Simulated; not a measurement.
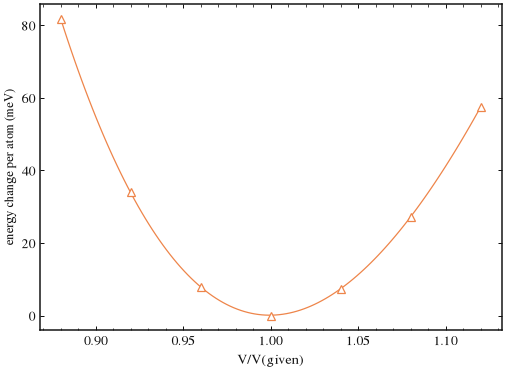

Plotted: energy change per atom against V/V(given).

Method: plane-wave DFT, scalar-relativistic PAW made under PBE with cores redone for the functional, no dispersion; the given relaxed cell is scaled uniformly, energy at zero smearing counts from the unscaled cell, pressure at the given Fermi-Dirac smearing is positive in compression. Level: LDA, no spin polarisation.

**For which of these solids was it computed?**
A. Ta, Fd-3m (No. 227), 26.1 Å³/atom
B. P, P6/mmm (No. 191), 13.7 Å³/atom
C. Nb, Fm-3m (No. 225), 17.8 Å³/atom

B, P: energy change per atom from 0.00 meV to 81.81 meV, V0 13.7 Å³/atom, B0 110 GPa. The others give: Ta, energy change per atom from 0 meV to 110 meV, V0 26.09 Å³/atom, B0 79.8 GPa; Nb, energy change per atom from 0 meV to 166 meV, V0 17.71 Å³/atom, B0 182 GPa.

Time and hardware: 21 timed runs behind this needed 0.59 to 1.6 s of wall time each (median 0.89 s), on 2 threads of Arm Neoverse V2 or Intel Xeon 6975P-C (Granite Rapids). The hosts were shared, and the program was a development build.
